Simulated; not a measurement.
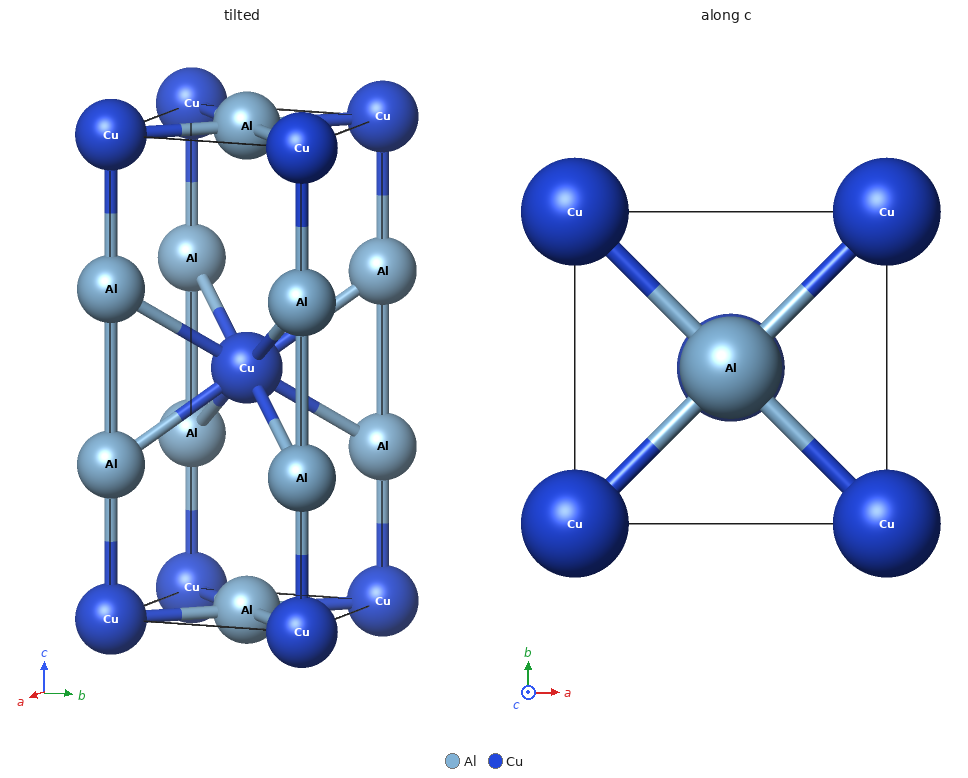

We look at a ball-and-stick model of the crystal slightly off an axis and along the c axis. The conventional unit cell is outlined; an atom on or near a face, edge or corner is repeated at each equivalent position. Cell: a = 3.26 Å, b = 3.26 Å, c = 7.71 Å, α = 90.00°, β = 90.00°, γ = 90.00°.

Provenance: a random cell made by a generator, so it need not be a real form of the compound. Earlier steps of the study may have refined or changed the cell and positions. It went into a calculation with the program.

Describe the arrangement of the atoms.

Its composition is Al₃Cu₂. The structure has P4/mmm (No. 123) symmetry and a primitive tetragonal lattice. Cell content: 3 Al, 2 Cu, that is 1 formula unit. Within bonding distance, the neighbour counts come to Al 4 to 6 (mean 5.3) and Cu 6 to 8 (mean 7.0).

Run with DFT PBE, scalar-relativistic, plane waves, PAW and these settings: plane-wave cutoff 420 eV, k-point mesh 12×12×6, Gaussian smearing of 0.1 eV, no spin polarisation.

Predict the gap.

No gap: in this calculation bands cross the Fermi level.

Predict the Bader charges.

Al +0.86 to +1.57 e; Cu -2.22 to -1.07 e.

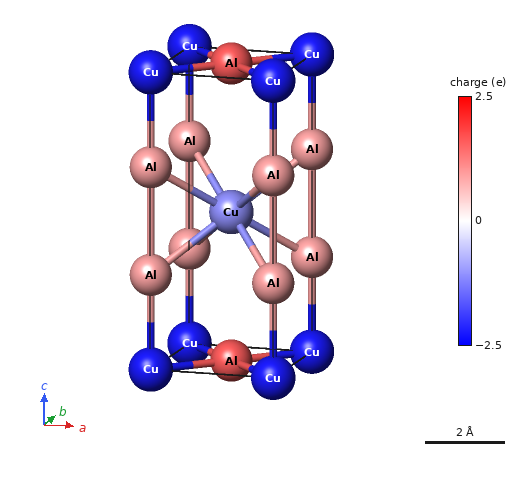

The atoms coloured by those charges. The run's cell of 5 atoms is drawn.

Has the structure come to rest?

Yes. The largest force is 0.01 eV/Å. The pressure is 0.0 GPa, close to zero.

Timing: the PBE single point behind this (5 atoms in its input) took 81 s of wall time on one thread of Arm Neoverse V2, with a peak memory of 0.57 GiB. The command was `dft run input.yaml --threads 1 --pin off --max-ram 2560MiB --backend cpu --events-out ev --progress --plain --runs-dir out`. The host was shared, and the program was a development build.
